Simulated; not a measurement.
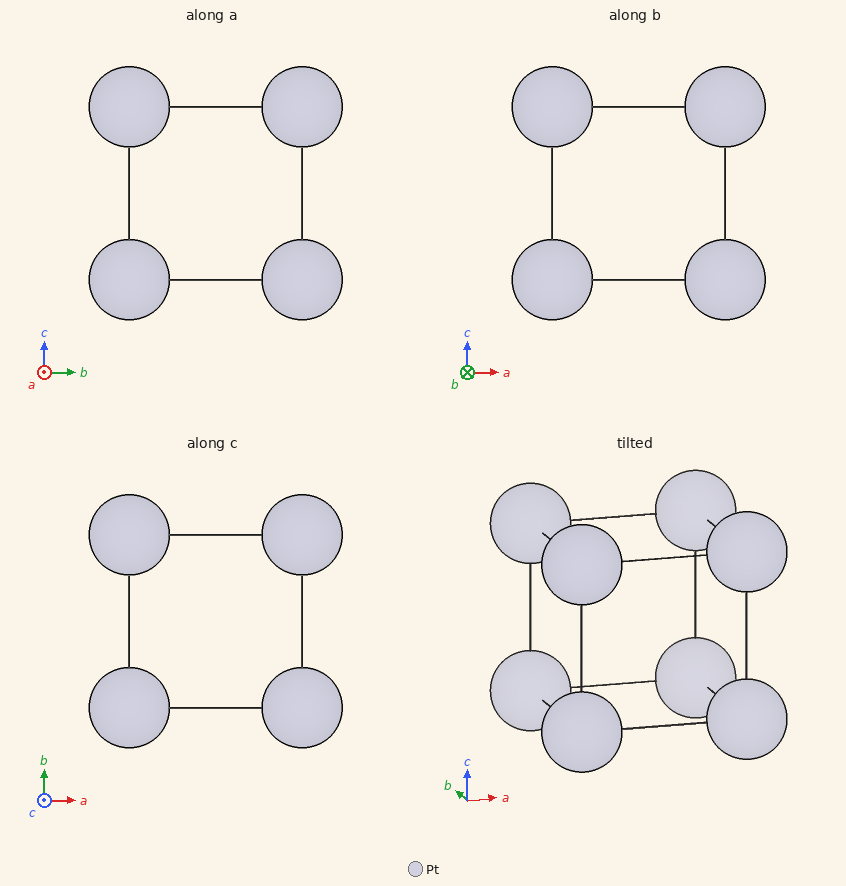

Figure: spheres-only view along the a axis, along the b axis, along the c axis and slightly off an axis. The parallelepiped is the conventional unit cell.

Lattice parameters: a = 2.7266 Å, b = 2.7266 Å, c = 2.7266 Å, α = 90.000°, β = 90.000°, γ = 90.000°.

Put the structure into a CIF in P1 with every atom of the cell.

```cif
data_structure
_symmetry_space_group_name_H-M 'P 1'
_symmetry_Int_Tables_number 1
_cell_length_a 2.7266
_cell_length_b 2.7266
_cell_length_c 2.7266
_cell_angle_alpha 90.000
_cell_angle_beta 90.000
_cell_angle_gamma 90.000
_cell_volume 20.27
loop_
_atom_site_label
_atom_site_type_symbol
_atom_site_fract_x
_atom_site_fract_y
_atom_site_fract_z
_atom_site_occupancy
Pt1 Pt 0.0000 0.0000 0.0000 1
```

Its origin is a structure type filled with this element by a generator (whether the element takes this form wasn't checked). Earlier steps of the study may have refined or changed the cell and positions. It was run through an electronic-structure code as a DFT input.

At this level of theory the cell isn't at rest (stretched, at -15 GPa), so its distances can differ from those at equilibrium, the more so the softer the solid.

The PBE equation of state behind this took 1.3 s on one thread of Intel Xeon Platinum 8259CL (Skylake/Cascade Lake). Launch command: `dft run input.yaml --threads 1 --pin off --max-ram 3584MiB --backend cpu --events-out ev --progress --plain --runs-dir out`. The host was shared, so the time is rough. The program was a development build.
